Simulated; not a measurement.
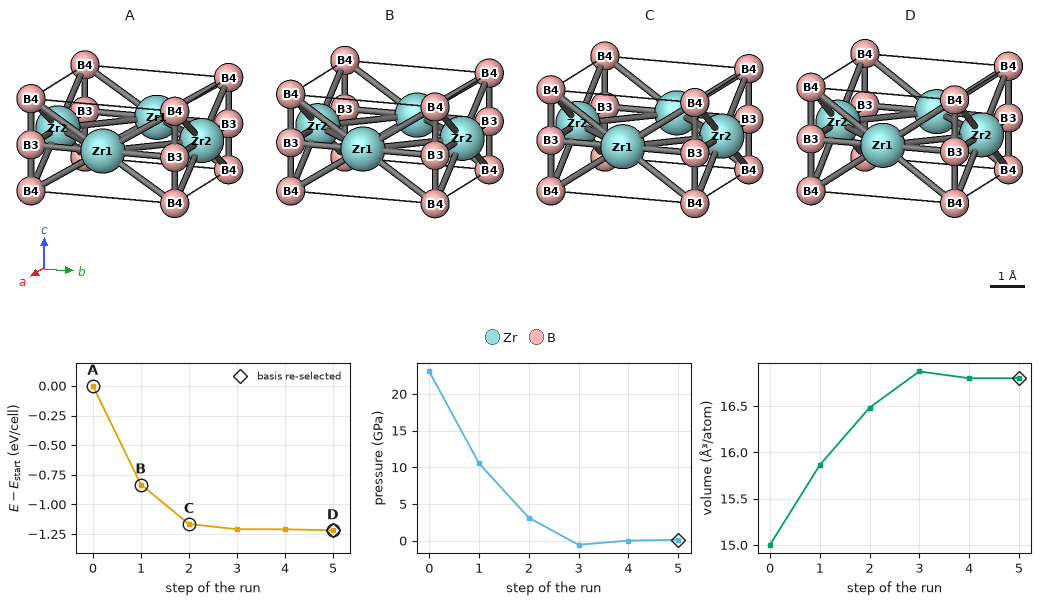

Frames of a relaxation of solid ZrB (a generated structure, set up in P4/mmm) (coarse preliminary run), marked on the history of the run. A ball-and-stick model of the cell of the calculation, seen slightly off an axis.

All numbers below come from an electronic-structure code, DFT PBE, scalar-relativistic, plane waves, PAW.

The input:
```yaml
crystal:
  lattice:
    - [4.59853803, 0.0, 0.0]
    - [0.0, 4.59853803, 0.0]
    - [0.0, 0.0, 2.83786327]
  atoms:
    - { symbol: Zr, position: [0.0, 0.5, 0.5] }
    - { symbol: Zr, position: [0.5, 0.0, 0.5] }
    - { symbol: B, position: [0.0, 0.0, 0.5] }
    - { symbol: B, position: [0.0, 0.0, 0.0] }
basis:
  ecutwfc: 420
kpoints:
  mp_grid: { grid: [4, 4, 6] }
hamiltonian:
  xc: pbe
scf:
  occupations: { method: gaussian, width: 0.1 }
  lower_state_search: "off"
output:
  forces: true
  stress: true
  eigenvalues: true
relax:
  adjacent_minimum: "off"
  f_tol: 0.04
  max_steps: 70
  cell: { stress_tol: 0.4 }
```

Launched with:
```bash
dft run input.yaml --threads 1 --pin off --max-ram 2560MiB --backend cpu --events-out ev --progress --plain --runs-dir out
```

Question: What happens along the run?

Answer: After 4 accepted moves (5 points after the start) the energy has fallen by 1.218 eV per cell of the calculation. All forces vanish by symmetry, so only the cell relaxes. The pressure goes from 23.07 to 0.15 GPa. At 1 point the geometry stayed and the basis and grid were re-selected for the new cell (energy shift of 8.8 meV per cell of the calculation at most each time). No atom moves by more than 0.005 Å relative to the cell. Cell: a = b 4.599 → 4.592 Å (−0.1 %), c 2.838 → 3.187 Å (+12.3 %). Volume +12.0 %. Among the contacts that change: Zr1–Zr1 2.838 → 3.187 Å, B3–B4 1.419 → 1.594 Å, Zr1–B4 2.702 → 2.795 Å, Zr1–Zr2 3.252 → 3.247 Å. The space group stays P4/mmm (No. 123). The run took 12 s on 1 thread of Arm Neoverse V1, on a shared host, peak memory 0.33 GiB. Energy changes below include the shifts from bases selected anew. From step 0 to 1: volume +5.7 %, energy −0.832 eV per cell of the calculation. From step 1 to 2: volume +3.9 %, energy −0.333 eV per cell of the calculation. From step 2 to 5: volume +1.9 %, energy −53.7 meV per cell of the calculation.
